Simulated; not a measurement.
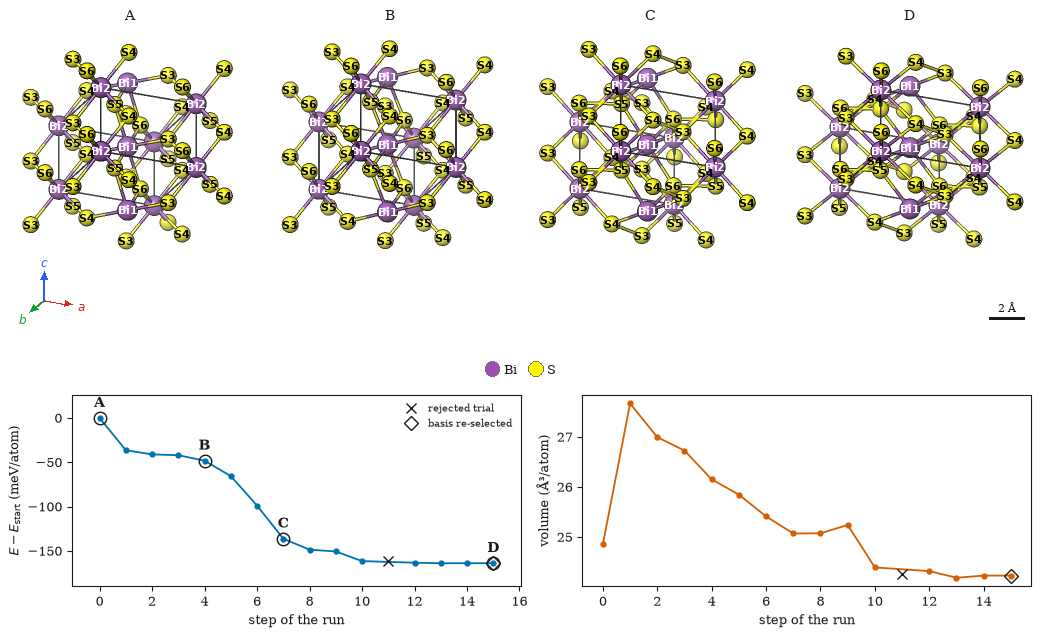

Frames of a relaxation of solid BiS2 (built on the MgF2-58 type type), marked on the history of the run. Style: ball-and-stick. Shown: the cell of the calculation, from a free direction.

Method: DFT, PBEsol, plane waves, PAW.

The input:
```yaml
crystal:
  lattice:
    - [6.03362078, 0.0, 0.0]
    - [0.0, 6.1518227, 0.0]
    - [0.0, 0.0, 4.01766731]
  atoms:
    - { symbol: Bi, position: [0.5, 0.5, 0.5] }
    - { symbol: Bi, position: [0.0, 0.0, 0.0] }
    - { symbol: S, position: [0.785832, 0.179816, 0.5] }
    - { symbol: S, position: [0.214168, 0.820184, 0.5] }
    - { symbol: S, position: [0.285832, 0.320184, 0.0] }
    - { symbol: S, position: [0.714168, 0.679816, 0.0] }
kpoints:
  mp_grid: { grid: [4, 4, 6] }
hamiltonian:
  xc: pbesol
scf:
  occupations: { method: fermi_dirac, width: 0.03 }
relax:
  f_tol: 0.01
  cell: {}
  max_steps: 120
```

Command:
```bash
dft run input.yaml --threads 2 --pin off --max-ram 2211MiB --backend cpu --events-out ev --progress --plain --runs-dir out
```

Q: What happens along the run?

A: The energy falls by 164 meV per atom in 13 accepted moves (15 points after the start). The largest force component goes from 0.086 to 0.00085 eV/Å. The pressure goes from 5.93 to −0.01 GPa. The line search rejected the trial step at point 11 of the run, counted from 0. The SCF was repeated once at an unchanged geometry on a basis and grid sized afresh for the cell, which shifted the energy by 0.1 meV per atom at most. The largest moves relative to the cell, 0.98 Å, are those of S3, S4, S5 and S6. S5 goes along [−1 1 0]. Bi stays in place. The drawn cell changes as follows: a 6.034 → 6.270 Å (+3.9 %), b 6.152 → 5.991 Å (−2.6 %), c 4.018 → 3.870 Å (−3.7 %); the volume changes by −2.5 %. Near-neighbour distances that change, for instance: S3–S4 4.098 → 2.332 Å, Bi1–S3 2.618 → 2.830 Å, Bi1–S5 2.632 → 2.835 Å. Bond angles that change, for instance: Bi1–S3–Bi2 129.8° → 113.9°, S5–Bi1–S6 80.5° → 93.9°, S5–Bi1–S5 99.5° → 86.1°. The space group stays Pnnm (No. 58). Energy changes below include the shifts from bases selected anew. From step 0 to 4: S atoms move most (0.28 Å), volume +5.2 %, energy −48.2 meV per atom. From step 4 to 7: S atoms move most (0.58 Å), volume −4.1 %, energy −88.0 meV per atom. From step 7 to 15: S atoms move most (0.12 Å), volume −3.4 %, energy −27.6 meV per atom.

| step | E − E(0), meV/atom | largest force component, eV/Å | pressure, GPa | volume, Å³/atom | note |
| --- | --- | --- | --- | --- | --- |
| 0 | 0.00 | 0.0857 | 5.93 | 24.854 |  |
| 1 | -36.35 | 0.0514 | -1.51 | 27.668 |  |
| 2 | -41.11 | 0.0154 | -0.30 | 26.994 |  |
| 3 | -41.97 | 0.0252 | 0.07 | 26.727 |  |
| 4 | -48.21 | 0.0735 | 0.30 | 26.151 |  |
| 5 | -65.55 | 0.1627 | -0.12 | 25.846 |  |
| 6 | -98.84 | 0.2522 | 0.03 | 25.411 |  |
| 7 | -136.20 | 0.1649 | 0.07 | 25.070 |  |
| 8 | -148.64 | 0.2981 | -1.12 | 25.074 |  |
| 9 | -150.61 | 0.1039 | -2.63 | 25.240 |  |
| 10 | -161.49 | 0.1137 | 0.10 | 24.391 |  |
| 11 | -161.46 | 0.1113 | -0.31 | 24.257 | rejected |
| 12 | -163.32 | 0.0358 | 0.03 | 24.318 |  |
| 13 | -163.88 | 0.0093 | 0.06 | 24.185 |  |
| 14 | -163.90 | 0.0008 | -0.01 | 24.228 |  |
| 15 | -163.85 | 0.0008 | -0.01 | 24.228 | same geometry, new basis |

Time and hardware: the PBEsol relaxation behind this (6 atoms in its input) took 2.5 min of wall time on 2 threads of AMD EPYC (Zen 3), with a peak memory of 0.53 GiB. The host was shared, and the program was a development build.
